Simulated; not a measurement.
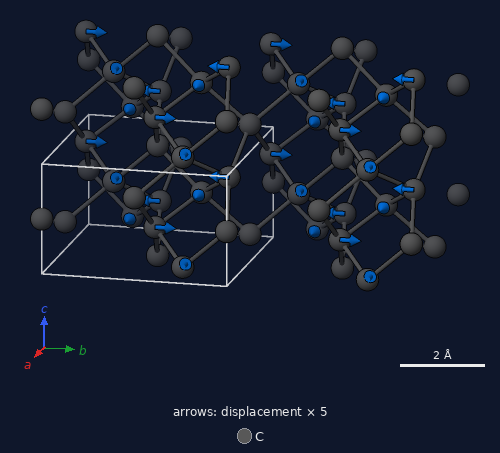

A relaxation of crystalline C (a generated structure, set up in I4_122) (coarse preliminary run). The starting structure is drawn; blue arrows show the displacements (the part carried along by the change of the cell is left out), magnified 5 times.

A ball-and-stick model of the conventional cell (2 times the calculation's cell), repeated 1 × 2 × 2 with one cell outlined, seen slightly off an axis. Lengths and directions refer to the drawn axes.

All numbers below come from DFT PBE, scalar-relativistic, plane waves, PAW. Settings: plane-wave cutoff 420 eV; k-point mesh 8 × 8 × 8; occupations gaussian; smearing width 0.1 eV; no spin polarisation; cell and atoms relaxed; force threshold 0.04 eV/Å; at most 70 steps.

> What did the optimiser do to the structure, and how much energy did it gain?

The energy falls by 467 meV per atom in 7 accepted moves (10 points after the start). Largest force component: 2.3 eV/Å at the start, 0.0004 eV/Å at the end. The pressure goes from 106.32 to 0.02 GPa. The line search rejected the trial step at point 4 of the run, counted from 0. The SCF was repeated twice at an unchanged geometry on a basis and grid sized afresh for the cell, which shifted the energy by 22.6 meV per atom at most. The largest moves relative to the cell, 0.11 Å, are those of C atoms. The drawn cell changes as follows: a = b 4.564 → 5.046 Å (+10.6 %), c 2.729 → 2.871 Å (+5.2 %); the volume changes by +28.6 %. Among the contacts that change: C–C 2.052 → 2.405 Å, C–C 1.549 → 1.697 Å. Among the angles between lasting bonds that change: C–C–C 102.7° → 94.9°, C–C–C 163.1° → 155.4°, C–C–C 130.7° → 136.0°. The space group stays I4_122 (No. 98). The run took 2.3 min on 1 thread of Intel(R) Xeon(R) Processor @ 2.50GHz (Skylake/Cascade Lake), on a shared host, peak memory 0.35 GiB.
